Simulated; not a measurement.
System: PbS, space group Fm-3m (No. 225) (cell built by us, not taken from a database).

Structure:
```xyz
2
Lattice="0.0000 2.9516 2.9516 2.9516 0.0000 2.9516 2.9516 2.9516 0.0000" Properties=species:S:1:pos:R:3 pbc="T T T"
Pb    2.9516    2.9516    2.9516
S     0.0000    0.0000    0.0000
```

Method: plane-wave density functional theory, PAW datasets, Gaussian smearing 0.05 eV: harmonic lattice thermodynamics at fixed volume from displacements in the supercell given; kB is Boltzmann's constant. Level: PBEsol, no spin polarisation.

- PAW set: soft_2
- wave cutoff: 420 eV
- symmetry use: detected
- k mesh of unit cell: 10×10×10
- supercell: (2, 2, 2)

What does the calculation give for the phonon free energy, phonon entropy and phonon heat capacity against temperature? The temperature takes the values 100, 200, 300, 400, 500, 600, 700, 800, 900, 1000 K.

The phonon free energy falls from 12 meV/atom at temperature 100 K to −513 meV/atom at 1000 K. The phonon entropy rises from 2.401 kB/atom at temperature 100 K to 8.956 kB/atom at 1000 K. The phonon heat capacity rises from 2.371 kB/atom at temperature 100 K to 2.992 kB/atom at 1000 K. The zero point phonon energy is 20.7 meV/atom.

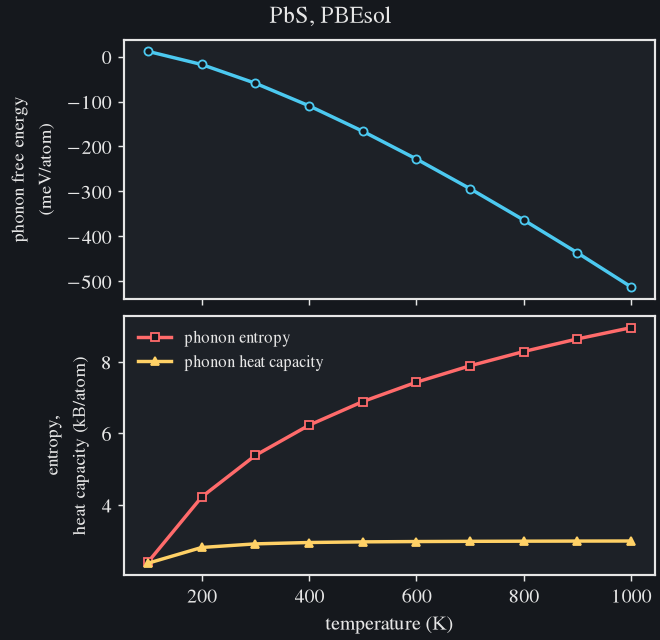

Time and hardware: the PBEsol phonon run behind this needed 54 s on 4 threads of Arm Neoverse V1, with a peak memory of 1.6 GiB. Command: `dft run input.yaml --threads 4 --pin off --max-ram 8192MiB --backend cpu --events-out ev --progress --plain --runs-dir out`. The host was shared, and the program was a development build.
